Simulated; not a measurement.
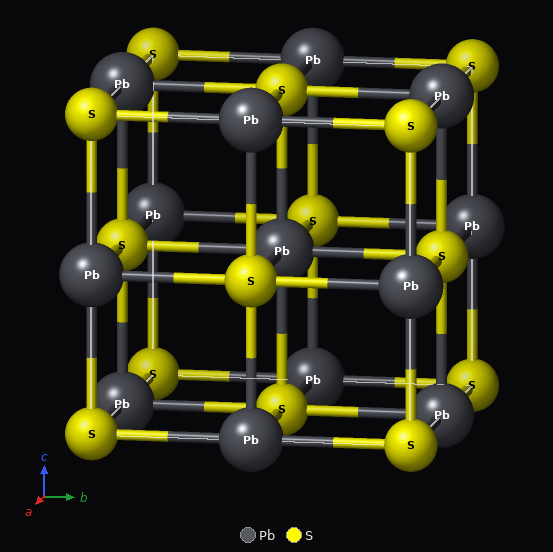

A ball-and-stick rendering, viewed slightly off an axis. Lines trace the edges of the drawn cell (a repeat of the simulation cell). Cell: a = 6.01 Å, b = 6.01 Å, c = 6.01 Å, α = 90.00°, β = 90.00°, γ = 90.00°.

Origin of the cell: a structure based on an entry of the Crystallography Open Database. Earlier steps of the study may have refined or changed the cell and positions. A calculation with the program used it as input.

What is this?

The formula is PbS. Strictly the space group is P4/nmm (No. 129, within 0.01 Å). It is a distorted form of a face-centred cubic structure, space group Fm-3m (No. 225) within 0.25 Å: rock salt (NaCl type). Atoms per cell: 8 (4 Pb, 4 S). The coordination shell of Pb holds six S in an octahedral arrangement at about 3.0 Å. The S atoms are each bonded to six Pb in an octahedral arrangement at about 3.0 Å. The bonds build a three-dimensional framework.

Computational set-up: DFT PBE, scalar-relativistic, plane waves, PAW, plane waves up to 420 eV, k-points about 0.18 Å⁻¹ apart, Gaussian smearing of 0.02 eV, no spin polarisation.

Is it conducting or gapped at this level?

A semiconductor at this level, with a gap of 0.49 eV, direct.

State the Bader charges by element.

Pb +1.00 e; S -1.00 e.

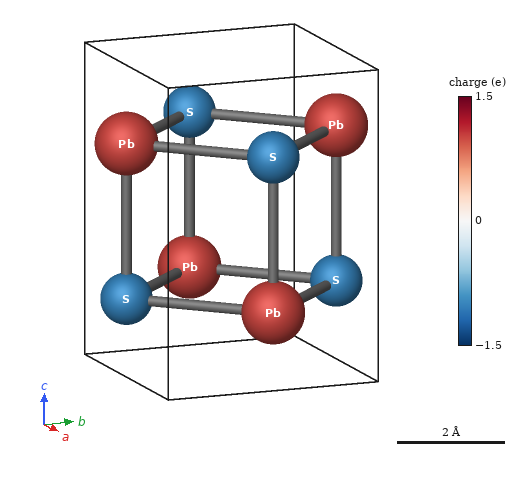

The atoms coloured by those charges. The run's cell of 4 atoms is drawn, so axes and origin can differ from the first picture.

Does this geometry sit at a stationary point of the energy?

Yes. The largest force is 0.01 eV/Å. The pressure is 0.0 GPa, close to zero.

Run time: the PBE single point behind this (4 atoms in its input) took 32 s on one thread of Intel Xeon 6975P-C (Granite Rapids), with a peak memory of 0.58 GiB. Command: `dft run input.yaml --threads 1 --pin off --max-ram 2048MiB --backend cpu --events-out ev --progress --plain --runs-dir out`. The host was shared with other jobs. The program was a development build.
